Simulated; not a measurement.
**Run report: AgF, band-structure calculation (part 2 of 2)**

The same run, continued: AgF (Cmcm, 4 atoms in the cell); DFT, HSE06, plane waves, PAW, no spin polarisation; cutoff 420 eV, 6×6×4 k-mesh, Fermi–Dirac smearing of 0.02 eV. The structure was built on a prototype by a generator. The geometry comes from this level: r2SCAN (a point of a series of strains). It belongs to a series of runs on one base structure; here: uniaxial_x strain +5.3%.

Geometry of the input (Å; fractional positions):
```
4.3350  0.0000  0.0000
-2.1675  3.5656  0.0000
0.0000  0.0000  4.8593
Ag 0.3290  0.6580  0.2500
Ag 0.6710  0.3420  0.7500
F  0.6729  0.3457  0.2500
F  0.3271  0.6543  0.7500
```

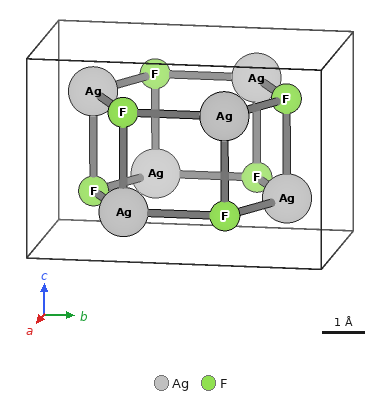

**Figure 1.** The structure (ball-and-stick view of the cell 2 times as large as that of the calculation, set on its symmetry axes, seen slightly off an axis).

The program's output, continued:
```
SCF iter   1: F=—  HF=-16802.285775 eV  |F-HF|=—  |Δ(HF+E_count)|=         —  Δρ=1.45e-2  dr2=1.86e-1  ethr=3.22e-4  ⟨swp⟩=3.5  Hψ=5003  notcnv=0
preconditioner: auto → none  [insulator: Δε(μ)=1.900 eV  Ē_g=13.427 eV  σ=0.020 eV  W_gap=1.00  n_scr=20 (ndim 8)  ℏωp=25.7 eV  f_vac=0.222  D(μ)=0.00/eV (n_scr^D=0)]
SCF iter   2: F=—  HF=-16802.237798 eV  |F-HF|=—  |Δ(HF+E_count)|=   4.80e-2  Δρ=9.16e-3  dr2=2.56e-2  ethr=3.22e-4  ⟨swp⟩=3.7  Hψ=3348  notcnv=0
SCF iter   3: F=—  HF=-16802.254555 eV  |F-HF|=—  |Δ(HF+E_count)|=   1.68e-2  Δρ=3.09e-3  dr2=6.29e-3  ethr=4.43e-5  ⟨swp⟩=3.9  Hψ=3008  notcnv=0  defer=1
SCF iter   4: F=—  HF=-16802.252768 eV  |F-HF|=—  |Δ(HF+E_count)|=   1.79e-3  Δρ=1.39e-3  dr2=1.00e-3  ethr=1.12e-5  ⟨swp⟩=2.2  Hψ=2344  notcnv=0
SCF iter   5: F=—  HF=-16802.254297 eV  |F-HF|=—  |Δ(HF+E_count)|=   1.53e-3  Δρ=1.30e-3  dr2=8.84e-4  ethr=1.36e-6  ⟨swp⟩=4.1  Hψ=3090  notcnv=0
SCF iter   6: F=—  HF=-16802.254080 eV  |F-HF|=—  |Δ(HF+E_count)|=   2.17e-4  Δρ=4.66e-4  dr2=1.71e-4  ethr=1.36e-6  ⟨swp⟩=3.9  Hψ=2948  notcnv=0
SCF iter   7: F=-16802.254047 eV  HF=-16802.254041 eV  |F-HF|=5.72e-6  |Δ(HF+E_count)|=   3.91e-5  Δρ=4.50e-5  dr2=1.98e-6  ethr=2.42e-7  ⟨swp⟩=3.0  Hψ=2727  notcnv=0
SCF 2 stopped early in 7 iterations: F = -16802.254047 eV  dr2 = 1.98e-6
  Residual-converged pass: ⟨swp⟩=3.9  Hψ=3202  notcnv=0  max |occ|·‖R‖ = 6.4e-6 eV (tolerance 6.7e-6 eV)  dr2=1.92e-6  dr2_onsite=5.42e-8  max |Δocc| = 0.0e0
  greatest PAW one-centre occupation: 1.002 electrons in one spin orbital (limit 2), on the Ag atom at site 1 (counted from 0), in its partial waves of l = 1
hybrid outer 1: dexx = +2.764e-2 eV, tail = 5.91e-5 eV
Exchange kernel: α = 0.2500, screened, ω = 0.2079 Å⁻¹, Wigner–Seitz truncation, v(0) = 1046.1422 eV·Å³, q-mesh 6×6×4, nearest image of the exchange supercell L = 19.44 Å, pair-density grid 18×18×24, without the augmentation charges, whose exchange is taken in its separable form by FFT convolution over the k-point mesh (sized by the pseudopotential files, 25×25×36 at the most), smooth part of the exact exchange by density-matrix convolution
Frozen-core exchange: fock
SCF iter   1: F=—  HF=-16802.254313 eV  |F-HF|=—  |Δ(HF+E_count)|=         —  Δρ=9.00e-5  dr2=3.78e-6  ethr=5.69e-7  ⟨swp⟩=4.6  Hψ=3001  notcnv=0
preconditioner: auto → none  [insulator: Δε(μ)=1.786 eV  Ē_g=13.258 eV  σ=0.020 eV  W_gap=1.00  n_scr=20 (ndim 8)  ℏωp=25.7 eV  f_vac=0.239  D(μ)=0.00/eV (n_scr^D=0)]
SCF iter   2: F=—  HF=-16802.254312 eV  |F-HF|=—  |Δ(HF+E_count)|=   8.26e-7  Δρ=2.54e-5  dr2=1.95e-7  ethr=6.43e-9  ⟨swp⟩=3.0  Hψ=2590  notcnv=0
SCF iter   3: F=—  HF=-16802.254313 eV  |F-HF|=—  |Δ(HF+E_count)|=   5.10e-7  Δρ=9.98e-6  dr2=5.12e-8  ethr=2.72e-10  ⟨swp⟩=3.6  Hψ=3058  notcnv=0  defer=7
SCF iter   4: F=—  HF=-16802.254313 eV  |F-HF|=—  |Δ(HF+E_count)|=   1.32e-8  Δρ=6.15e-7  dr2=5.78e-10  ethr=9.21e-11  ⟨swp⟩=3.2  Hψ=2751  notcnv=0  defer=1
SCF iter   5: F=-16802.254313 eV  HF=-16802.254313 eV  |F-HF|=1.27e-10  |Δ(HF+E_count)|=   4.08e-9  Δρ=5.99e-7  dr2=1.93e-10  ethr=1.76e-12 (applied; sched 1.00e-12)  ⟨swp⟩=3.9  Hψ=3170  notcnv=0
SCF 3 converged in 5 iterations: F = -16802.254313 eV  dr2 = 1.93e-10
  Residual-converged pass: ⟨swp⟩=2.7  Hψ=2295  notcnv=0  max |occ|·‖R‖ = 2.7e-7 eV (tolerance 2.7e-7 eV)  dr2=1.93e-10  dr2_onsite=2.04e-11  max |Δocc| = 0.0e0
hybrid outer 2: dexx = +8.347e-7 eV, tail = 4.02e-8 eV, Δε = 2.70e-3 eV (about 7.77e-5 eV left of the loop's levels), ΔF = 3.82e-4 eV/Å (tail 1.58e-4)
NSCF: frozen V_eff on 7 k-points
hybrid SCF converged: 2 outer / 12 inner (+8 warm-up), last move |dexx| = 8.35e-7 eV, tail = 4.02e-8 eV
Stability not checked: this state was not tested for a lower state beside it, because the functional holds exact exchange (a hybrid, or Hartree-Fock), whose exchange loop this test does not read (fock_operator; see scf.lower_state_search)
Free energy (F): -16802.254313 eV
Frozen-core exchange: fock
Harris-Foulkes:  -16802.254313 eV  (|F-HF|=1.27e-10)
Internal energy: -16802.254313 eV  (E = F + TS)
E sigma→0 (E₀):  -16802.254313 eV
Fermi energy:    5.803352 eV
--- Per-component energies (eV) ---
  E_band       = -948.614868
  E_kinetic    = 1475.135850
  E_local      = -7467.942744  (includes V_loc(G=0)·N_el)
  E_nonlocal   = 317.278502
  E_hartree    = 3255.230410
  E_xc         = -418.339067
  E_vxc        = -527.919071  (∫ρ·V_xc dr)
  E_exx        = -213.766781  (= α·E_x^exact, valence–valence)
  E_paw        = -8114.639887  (= ΣΔE_a)
  E_vpaw       = -828.101151  (= ΣTr[D̂ρ^β])
  E_aug_tail   = 0.004600  (compensation charges beyond the density's cutoff)
  E_ewald      = -5633.997108
  E_core_change = -1.218087  (= ΣΔE_core)
  E_smearing   = -0.000000  (= −TS)
  E_closure    = -0.000000  (closes the sum)
  Σ components = -16802.254313   (vs F -16802.254313, Δ=0.00e0)
--- Forces (eV/Å), atoms counted from 1 ---
  atom   1  Ag    -0.00000000    -0.00024908    -0.00000000
  atom   2  Ag     0.00000000     0.00024908     0.00000000
  atom   3  F     -0.00000000    -0.00259602    -0.00000000
  atom   4  F      0.00000000     0.00259602     0.00000000
  max |Σ_I F_I| component: 0.00e0 eV/Å
--- Stress (GPa, compression-positive) ---
       -0.311720       0.000000      -0.000000
        0.000000      -0.174329       0.000000
       -0.000000       0.000000       0.437706
  P = ⅓ Tr σ = -0.0161 GPa (-0.161 kbar)
--- Band table (eV; the first three rows and the last of 39) ---
  k-point 0: bands = ["-87.9503", "-87.9490", "-50.2325", "-50.2254", "-50.2193", "-50.2113", "-50.2062", "-50.1901", "-18.7380", "-18.6064", "0.4182", "0.4831", "0.5902", "0.6584", "0.6723", "1.5907", "2.8685", "2.9198", "3.3246", "3.3847", "3.5307", "3.5789", "4.2354", "4.2446", "4.3011", "4.3562", "6.6772", "12.6816", "14.4048", "17.4083", "17.7771"]
  k-point 1: bands = ["-87.9501", "-87.9492", "-50.2315", "-50.2264", "-50.2182", "-50.2126", "-50.2040", "-50.1926", "-18.7079", "-18.6146", "0.2542", "0.3934", "0.4497", "0.5481", "0.5711", "0.7815", "3.0777", "3.1147", "3.5363", "3.5688", "3.7951", "3.8975", "4.2482", "4.2542", "4.3220", "4.3590", "7.5092", "11.3188", "16.1830", "17.3022", "17.5088"]
  k-point 2: bands = ["-87.9497", "-87.9497", "-50.2290", "-50.2290", "-50.2154", "-50.2154", "-50.1985", "-50.1985", "-18.6502", "-18.6502", "0.1153", "0.1153", "0.4092", "0.4092", "0.4493", "0.4493", "3.4151", "3.4151", "3.4193", "3.4193", "4.1512", "4.1512", "4.2648", "4.2648", "4.3544", "4.3544", "9.3899", "9.3899", "17.2275", "17.2275", "17.4490"]
  k-point 38: bands = ["-87.9497", "-87.9497", "-50.2301", "-50.2301", "-50.2178", "-50.2178", "-50.1968", "-50.1968", "-18.6286", "-18.6286", "-0.0671", "-0.0671", "0.5770", "0.5770", "0.7854", "0.7854", "3.1806", "3.1806", "3.3746", "3.3746", "3.6282", "3.6282", "3.7607", "3.7607", "4.8515", "4.8515", "11.5973", "11.5973", "13.4852", "13.4852", "15.6066"]
```

File bands.tsv:
```
# k_distance	band_0	band_1	band_2	band_3	band_4	band_5	band_6	band_7	band_8	band_9	band_10	band_11	band_12	band_13	band_14	band_15	band_16	band_17	band_18	band_19	band_20	band_21	band_22	band_23	band_24	band_25	band_26	band_27	band_28	band_29	band_30
# fermi_ev = 5.803299
# lock_threshold_ev = 1e-6
# [0, 0, 0] at k_distance = 0.000000
# [0.5, 0, 0] at k_distance = 0.848102
# [0.3333333333, 0.3333333333, 0] at k_distance = 1.350530
# [0, 0, 0.5] at k_distance = 2.545397
# [0.5, 0, 0.5] at k_distance = 3.393499
# [0.3333333333, 0.3333333333, 0.5] at k_distance = 3.895927
# [0.354167, 0.322917, -0.5] at k_distance = 5.189291
# levels_relative_to = fermi_ev
# free_energy_ev = -16802.254313
# largest_residual_norms_ev = 2.163e-5 2.738e-5 9.097e-5 9.369e-5 8.471e-5 9.754e-5 9.935e-5 1.277e-4 3.296e-4 3.676e-4 2.179e-3 2.112e-3 1.260e-3 1.531e-3 1.443e-3 1.849e-3 1.423e-3 2.228e-3 1.771e-3 2.203e-3 2.136e-3 2.105e-3 1.771e-3 1.588e-3 1.784e-3 1.731e-3 1.030e-3 1.142e-3 2.039e-3 2.045e-3 2.070e-3
0.000000	-93.753629	-93.752319	-56.035835	-56.028661	-56.022638	-56.014640	-56.009534	-55.993351	-24.541325	-24.409680	-5.385084	-5.320228	-5.213126	-5.144929	-5.131030	-4.212591	-2.934820	-2.883486	-2.478721	-2.418633	-2.272642	-2.224404	-1.567906	-1.558723	-1.502161	-1.447132	0.873885	6.878267	8.601496	11.605033	11.973776
0.848102	-93.753180	-93.752738	-56.035872	-56.030869	-56.019054	-56.018971	-56.004376	-55.998936	-24.474938	-24.433504	-5.357895	-5.104226	-5.010344	-4.992353	-4.788821	-4.620437	-3.052851	-2.751843	-2.580233	-2.466703	-2.229842	-2.159389	-2.135175	-2.134653	-2.083824	-1.916344	4.295202	5.108663	8.592359	10.419362	11.111925
1.350530	-93.752958	-93.752950	-56.035763	-56.031310	-56.021476	-56.016792	-56.001721	-56.001629	-24.453133	-24.450671	-5.180814	-5.085585	-5.069087	-4.902800	-4.888063	-4.473116	-3.209116	-2.805656	-2.460217	-2.423937	-2.366850	-2.295458	-2.273814	-2.088274	-2.079873	-2.049295	5.403734	5.579876	6.420866	11.882861	11.958119
2.545397	-93.752972	-93.752972	-56.032317	-56.032317	-56.018722	-56.018722	-56.001807	-56.001807	-24.453534	-24.453534	-5.688002	-5.688002	-5.394106	-5.394106	-5.354002	-5.354002	-2.388187	-2.388187	-2.383970	-2.383970	-1.652093	-1.652093	-1.538506	-1.538506	-1.448909	-1.448909	3.586587	3.586587	11.424226	11.424226	11.645671
3.393499	-93.752957	-93.752957	-56.033382	-56.033382	-56.021034	-56.021034	-56.000134	-56.000134	-24.431875	-24.431875	-5.884130	-5.884130	-5.241131	-5.241131	-5.005570	-5.005570	-2.594042	-2.594042	-2.450708	-2.450708	-2.190807	-2.190807	-1.977630	-1.977630	-0.963387	-0.963387	6.103565	6.103565	6.697362	6.697362	11.777798
3.895927	-93.752953	-93.752953	-56.034040	-56.034040	-56.020623	-56.020623	-56.000208	-56.000208	-24.429538	-24.429538	-5.861664	-5.861664	-5.170807	-5.170807	-4.992755	-4.992755	-2.670955	-2.670955	-2.430518	-2.430518	-2.233613	-2.233613	-2.152455	-2.152455	-0.911570	-0.911570	7.086540	7.086540	7.710860	7.710860	7.842886
5.189291	-93.752953	-93.752953	-56.033955	-56.033955	-56.020720	-56.020720	-56.000164	-56.000164	-24.429525	-24.429525	-5.863524	-5.863524	-5.173053	-5.173053	-4.991990	-4.991990	-2.675458	-2.675458	-2.430817	-2.430817	-2.227115	-2.227115	-2.150689	-2.150689	-0.910774	-0.910774	6.986037	6.986037	7.775197	7.775197	7.884325
```

File rho_z.tsv:
```
# z_ang	rho[e/angstrom^3]
# format = dft-planar-average/11
# lattice	4.334986737	-0.000000000	0.000000000
# lattice	-2.167493368	3.565588982	0.000000000
# lattice	0.000000000	0.000000000	4.859343252
# sites	4
# site	47	0.000000000	2.346258412	1.214835813
# site	47	2.167493368	1.219330570	3.644507439
# site	9	2.167493368	1.232724642	1.214835813
# site	9	0.000000000	2.332864340	3.644507439
0.000000	7.105830e-2
0.134982	8.129776e-2
0.269964	1.157343e-1
0.404945	1.926074e-1
0.539927	3.436808e-1
0.674909	5.957367e-1
0.809891	9.490404e-1
0.944872	1.346941e0
1.079854	1.671454e0
1.214836	1.797712e0
1.349818	1.671454e0
1.484799	1.346941e0
1.619781	9.490404e-1
1.754763	5.957367e-1
1.889745	3.436808e-1
2.024726	1.926074e-1
2.159708	1.157343e-1
2.294690	8.129776e-2
2.429672	7.105830e-2
2.564653	8.129776e-2
2.699635	1.157343e-1
2.834617	1.926074e-1
2.969599	3.436808e-1
3.104580	5.957367e-1
3.239562	9.490404e-1
3.374544	1.346941e0
3.509526	1.671454e0
3.644507	1.797712e0
3.779489	1.671454e0
3.914471	1.346941e0
4.049453	9.490404e-1
4.184434	5.957367e-1
4.319416	3.436808e-1
4.454398	1.926074e-1
4.589380	1.157343e-1
4.724361	8.129776e-2
```

File v_z.tsv:
```
# z_ang	v_es[eV]	v_tot[eV]
# format = dft-planar-average/11
# xc	hse06
# density_cutoff_ev	1680
# datasets	Ag=:simpson_from_first_knot:soft:fock:shift=0	F=:simpson_from_first_knot:soft:fock:shift=0
# lattice	4.334986737	-0.000000000	0.000000000
# lattice	-2.167493368	3.565588982	0.000000000
# lattice	0.000000000	0.000000000	4.859343252
# sites	4
# site	47	0.000000000	2.346258412	1.214835813
# site	47	2.167493368	1.219330570	3.644507439
# site	9	2.167493368	1.232724642	1.214835813
# site	9	0.000000000	2.332864340	3.644507439
0.000000	9.942438e0	4.933662e0
0.134982	9.823385e0	4.737564e0
0.269964	9.333158e0	3.903425e0
0.404945	8.497166e0	2.345957e0
0.539927	7.235854e0	2.370514e-1
0.674909	5.375614e0	-2.463426e0
0.809891	3.448761e0	-5.162282e0
0.944872	1.859868e0	-7.345440e0
1.079854	8.399059e-1	-8.759936e0
1.214836	5.063364e-1	-9.218528e0
1.349818	8.399059e-1	-8.759936e0
1.484799	1.859868e0	-7.345440e0
1.619781	3.448761e0	-5.162282e0
1.754763	5.375614e0	-2.463426e0
1.889745	7.235854e0	2.370514e-1
2.024726	8.497166e0	2.345957e0
2.159708	9.333158e0	3.903425e0
2.294690	9.823385e0	4.737564e0
2.429672	9.942438e0	4.933662e0
2.564653	9.823385e0	4.737564e0
2.699635	9.333158e0	3.903425e0
2.834617	8.497166e0	2.345957e0
2.969599	7.235854e0	2.370514e-1
3.104580	5.375614e0	-2.463426e0
3.239562	3.448761e0	-5.162282e0
3.374544	1.859868e0	-7.345440e0
3.509526	8.399059e-1	-8.759936e0
3.644507	5.063364e-1	-9.218528e0
3.779489	8.399059e-1	-8.759936e0
3.914471	1.859868e0	-7.345440e0
4.049453	3.448761e0	-5.162282e0
4.184434	5.375614e0	-2.463426e0
4.319416	7.235854e0	2.370514e-1
4.454398	8.497166e0	2.345957e0
4.589380	9.333158e0	3.903425e0
4.724361	9.823385e0	4.737564e0
```

Key numbers:

- outcome: converged
- space group (tolerance 0.01 Å): Cmcm (63)
- electrons treated: 52
- free energy: −16802.2543 eV
- Fermi energy: 5.803 eV
- gap on the k-point mesh: 1.79 eV
- pressure: −0.02 GPa
- largest force (length of the vector): 0.003 eV/Å
- hardware: 4 threads of Arm Neoverse N1, 98 GiB of memory available, shared host
- wall time: 1.9 min (CPU time 6.7 min)
- peak memory: 2.3 GiB

Notes:

The program warns: the exchange loop's threshold is looser than advised for the stress; the SCF threshold is looser than advised for the printed stress.
